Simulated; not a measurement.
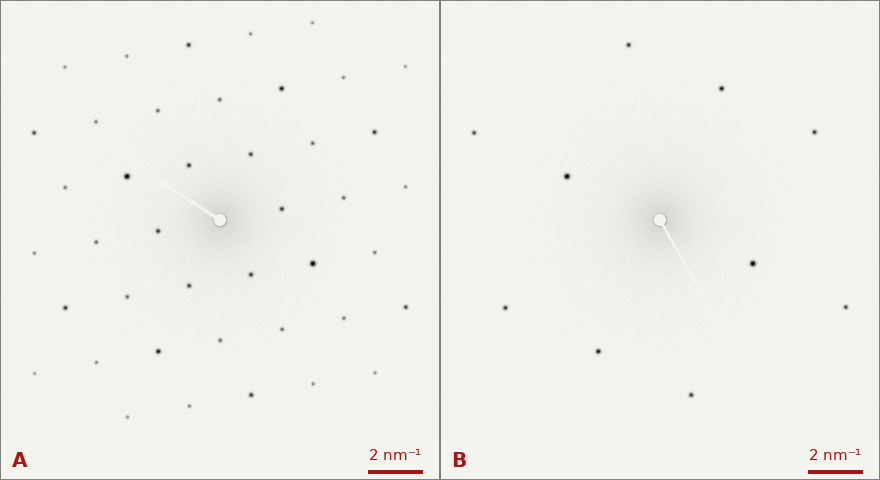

Two kinematic electron diffraction simulations (200 kV, B = 0.5 Å²) along [110] of PrMg3, space group Fm-3m (No. 225), a = 7.413 Å. In one, Pr and Mg are ordered as in the structure; in the other they share their sites at random (average scattering factor, positions unchanged, diffuse scattering left out). Structure: the input geometry of an electronic-structure calculation (not necessarily at equilibrium).

Question: Which pattern belongs to the ordered crystal, and which reflections tell?

Answer: A is ordered. It has superlattice reflections such as 1 -1 -1, 1 -1 1, 0 0 2, 1 -1 -3 (d = 4.28 Å for the first), whose structure factor is proportional to f(Pr) − f(Mg); they vanish when the two elements are mixed, because the mixed crystal has a smaller primitive cell, and only the fundamental reflections remain.

The PBE+U single point behind this (4 atoms in its input) took 7.1 s of wall time on 2 threads (processor not recorded). The program was a development build.
